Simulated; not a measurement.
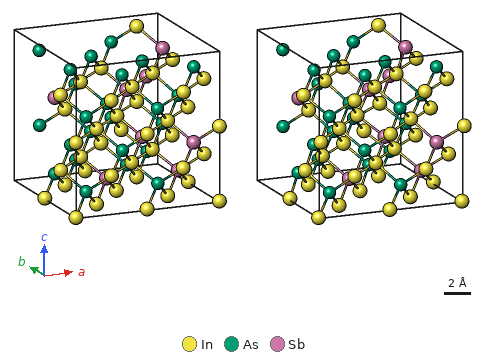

Two geometries of solid In₃₂As₂₄Sb₈ (a generated structure, set up in P1), drawn at one scale. One is the start of a relaxation, the other its converged end. The picture is a ball-and-stick view of the cell of the calculation (origin shifted), seen slightly off an axis.

Computed with DFT, PBEsol, PAW, plane waves. Set-up: plane-wave cutoff 420 eV; k-point mesh 1 × 1 × 1; mesh shifted by (0.25, 0.25, 0.25); no spin polarisation; cell relaxed at fixed shape; force threshold 0.03 eV/Å; at most 80 steps.

Q: Which of the two is the end point?

A: The right one is the relaxed one. The energy falls by 33.4 meV per atom in 4 geometry steps. The largest force component goes from 1.5 to 0.024 eV/Å. The pressure goes from 0.41 to 0.01 GPa. The largest move relative to the cell is that of an In atom, 0.23 Å roughly along [−3 0 1]. By element the largest moves are In 0.23 Å, As 0.12 Å, Sb 0.09 Å. The drawn cell changes as follows: a = b = c 12.391 → 12.386 Å (0.0 %); the volume changes by −0.1 %. Near-neighbour distances that change, for instance: In–Sb 2.623 → 2.778 Å, In–Sb 2.612 → 2.765 Å, In–Sb 2.655 → 2.808 Å, In–Sb 2.644 → 2.786 Å. Bond angles that change, for instance: As–In–As 108.9° → 117.1°, As–In–As 109.7° → 116.4°, Sb–In–Sb 110.1° → 103.4°. The space group stays P1 (No. 1).

Timing: the run behind this (64 atoms in its input) needed 11 s (wall time) on one NVIDIA GB300 GPU, with 8 threads of Arm Neoverse V2. The command was `dft run in.yaml --threads 8 --pin off --max-ram 118750MiB --runs-dir r --events-out ev --progress --plain --backend cuda --devices 0,`. The host was shared, so the time is rough. The program was a development build.
